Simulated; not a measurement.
MgI$_{2}$

Input

```
crystal:
  lattice:
    - [0.0, 3.7557205824, 3.7557205824]
    - [3.7557205824, 0.0, 3.7557205824]
    - [3.7557205824, 3.7557205824, 0.0]
  atoms:
    - { symbol: Mg, position: [0.0, 0.0, 0.0] }
    - { symbol: I, position: [0.25, 0.25, 0.25] }
    - { symbol: I, position: [0.75, 0.75, 0.75] }
kpoints:
  mp_grid: { grid: [6, 6, 6] }
  band_path:
    path:
      - [0.0, 0.0, 0.0]
      - [0.5, 0.0, 0.5]
      - [0.625, 0.25, 0.625]
      - [0.375, 0.375, 0.75]
      - [0.5, 0.5, 0.5]
      - [0.5, 0.25, 0.75]
      - [0.0, 0.5, 0.5]
    npoints: 1
hamiltonian:
  xc: lda
scf:
  occupations: { method: fixed }
  n_extra_bands: 4
output:
  forces: true
  stress: true
  eigenvalues: true
  write_density: true
  write_potential: true
  elf: true
  volumetric_format: npy
```

Run with:

```sh
dft run input.yaml --threads 2 --pin off --max-ram 2211MiB --backend cpu --events-out ev --progress --plain --runs-dir out
```

Below, planes, directions and counts refer to the conventional cell (a = 7.51 Å, b = 7.51 Å, c = 7.51 Å, α = 90.00°, β = 90.00°, γ = 90.00°).

Space group Fm-3m; started from the fluorite prototype, which need not be the ambient phase; computed pressure about −2 GPa in this cell.

These are results of an electronic-structure code, DFT, LDA, plane waves, PAW, not measurements.

Q: What can the converged valence pseudo-density and electron localisation function tell about the bonding?

A: Mg–I (3.25 Å): ρ is about 0.15 e/Å³ halfway, with its minimum of 0.08 e/Å³ about 1.1 Å from Mg; the ELF peaks at about 0.80 in the valence shell of I, 1.3 Å from its nucleus, and falls to about 0 next to Mg; a largely ionic contact.

Q: Does the calculation give a band gap?

A: It is gapped, with a Kohn–Sham gap of 0.43 eV on the k-point mesh (the band edges may lie off the mesh, which would make the gap smaller).

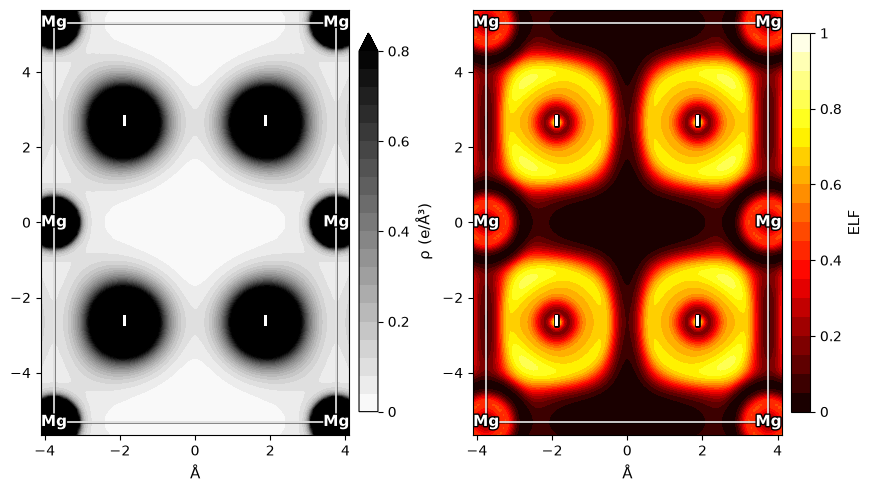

Computed valence pseudo-density and electron localisation function on the (110) plane of the conventional cell, in this order. 

Core electrons are frozen (PAW), and the valence fields are smoothed inside the atomic spheres.

The LDA single point behind this (3 atoms in its input) needed 1.6 s on 2 threads of Arm Neoverse V2, with a peak memory of 0.34 GiB. The host was shared, and the program was a development build.
